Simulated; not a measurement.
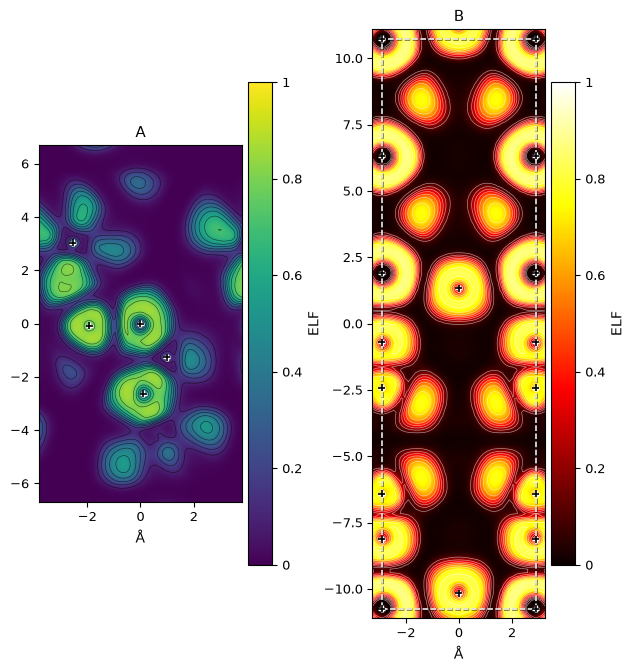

The ELF of 2 systems, each on a plane through atoms (crosses mark nuclei in the plane).

Theory: DFT, r2SCAN, plane-wave PAW, default files, scalar-relativistic.

System 1: Ba3V2O8, the (010) plane of the conventional cell. Space group R-3m; a cell that goes back to a database of computed crystals (as listed there, or changed since), not necessarily the ambient phase; not relaxed (largest force 0.4 eV/Å); computed pressure about −2 GPa in this cell; computed without spin polarisation.

```cif
data_structure
_symmetry_space_group_name_H-M 'P 1'
_symmetry_Int_Tables_number 1
_cell_length_a 5.8121
_cell_length_b 5.8121
_cell_length_c 21.4869
_cell_angle_alpha 90.000
_cell_angle_beta 90.000
_cell_angle_gamma 120.000
_cell_volume 628.59
loop_
_atom_site_label
_atom_site_type_symbol
_atom_site_fract_x
_atom_site_fract_y
_atom_site_fract_z
_atom_site_occupancy
Ba1 Ba 0.00000 0.00000 0.20567 1
Ba2 Ba 0.66667 0.33333 0.53900 1
Ba3 Ba 0.33333 0.66667 0.87234 1
Ba4 Ba 0.66667 0.33333 0.12766 1
Ba5 Ba 0.33333 0.66667 0.46100 1
Ba6 Ba 0.00000 0.00000 0.79433 1
Ba7 Ba 0.00000 0.00000 0.00000 1
Ba8 Ba 0.66667 0.33333 0.33333 1
Ba9 Ba 0.33333 0.66667 0.66667 1
V1 V 0.33333 0.66667 0.25975 1
V2 V 0.00000 0.00000 0.59308 1
V3 V 0.66667 0.33333 0.92642 1
V4 V 0.33333 0.66667 0.07358 1
V5 V 0.00000 0.00000 0.40692 1
V6 V 0.66667 0.33333 0.74025 1
O1 O 0.66667 0.33333 0.00591 1
O2 O 0.33333 0.66667 0.33925 1
O3 O 0.00000 0.00000 0.67258 1
O4 O 0.00000 0.00000 0.32742 1
O5 O 0.66667 0.33333 0.66075 1
O6 O 0.33333 0.66667 0.99409 1
O7 O 0.01046 0.50523 0.23262 1
O8 O 0.67713 0.83857 0.56595 1
O9 O 0.34380 0.17190 0.89929 1
O10 O 0.49477 0.98954 0.23262 1
O11 O 0.16143 0.32287 0.56595 1
O12 O 0.82810 0.65620 0.89929 1
O13 O 0.49477 0.50523 0.23262 1
O14 O 0.16143 0.83857 0.56595 1
O15 O 0.82810 0.17190 0.89929 1
O16 O 0.65620 0.82810 0.10071 1
O17 O 0.32287 0.16143 0.43405 1
O18 O 0.98954 0.49477 0.76738 1
O19 O 0.17190 0.82810 0.10071 1
O20 O 0.83857 0.16143 0.43405 1
O21 O 0.50523 0.49477 0.76738 1
O22 O 0.17190 0.34380 0.10071 1
O23 O 0.83857 0.67713 0.43405 1
O24 O 0.50523 0.01046 0.76738 1
```

System 2: HfSi7O16 (cell with a defect), the (011) plane of the calculation cell. Not relaxed (largest force 0.5 eV/Å).

Q: Which map belongs to which system?

A: Panel A is system 2, HfSi7O16: the plane holds Hf, Si and O. Si–O (1.61 Å): the ELF peaks at about 0.85 between the atoms, as expected for a shared but strongly polarised pair. Panel B is system 1, Ba3V2O8: the plane holds Ba, V and O. V–O (1.71 Å): the ELF peaks at about 0.80 in the valence shell of O, 0.5 Å from its nucleus, and is about 0.30 at the midpoint.

Of two timed runs behind this (inputs of 13 to 24 atoms), the shorter needed 49 s of wall time and the longer 3.9 min, on one thread of Arm Neoverse V1. Launch command of the longer: `dft run input.yaml --threads 1 --pin off --max-ram 3072MiB --backend cpu --events-out ev --progress --plain --runs-dir out`. The hosts were shared with other jobs. The program was a development build.
